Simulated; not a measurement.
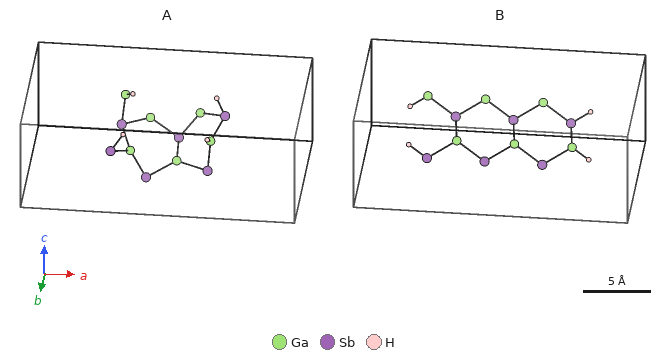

Two geometries of a wire of composition Ga$_{3}$Sb$_{3}$H$_{2}$, drawn at one scale. One is the start of a relaxation, the other its converged end. The picture is a ball-and-stick view of the cell of the calculation, with the vacuum cut short, seen from a free direction.

The calculation used DFT PBE, scalar-relativistic, plane waves, PAW. Set-up: plane-wave cutoff 420 eV; k-point mesh 1 × 1 × 5; occupations gaussian; smearing width 0.05 eV; no spin polarisation; cell relaxed at fixed a, b, alpha, beta, gamma; force threshold 0.02 eV/Å; at most 45 steps.

> Which geometry has the lower energy?

Structure A is the relaxed one. Case: armchair ribbon, 6 formula units a period, edges capped with H. The largest moves relative to the structure's centre, 4.68 Å, are those of H atoms. Largest moves by element: H 4.68 Å, Sb 2.37 Å, Ga 2.36 Å. Along the periodic axis the drawn cell goes c 7.579 → 7.315 Å (−3.5 %). Near-neighbour distances that change, for instance: Ga–Sb 2.621 → 2.670 Å, H–Sb 1.710 → 1.729 Å, Ga–Sb 2.621 → 2.636 Å, Ga–Sb 2.621 → 2.616 Å. Among the angles between lasting bonds that change: Ga–Sb–Ga 113.2° → 90.9°, Ga–Sb–H 113.2° → 92.2°, Ga–Sb–Ga 113.2° → 93.2°. Over 32 accepted moves (36 points after the start) the energy falls by 1.280 eV per cell of the calculation. Largest force component: 0.37 eV/Å at the start, 0.015 eV/Å at the end. The line search rejected the trial steps at points 23, 29, 30 of the run, counted from 0. At 1 point the geometry stayed and the basis and grid were re-selected for the new cell (energy shift of 4.1 meV per cell of the calculation at most each time). The run took 13 min on 4 threads of Arm Neoverse V2, on a shared host, peak memory 2.7 GiB.
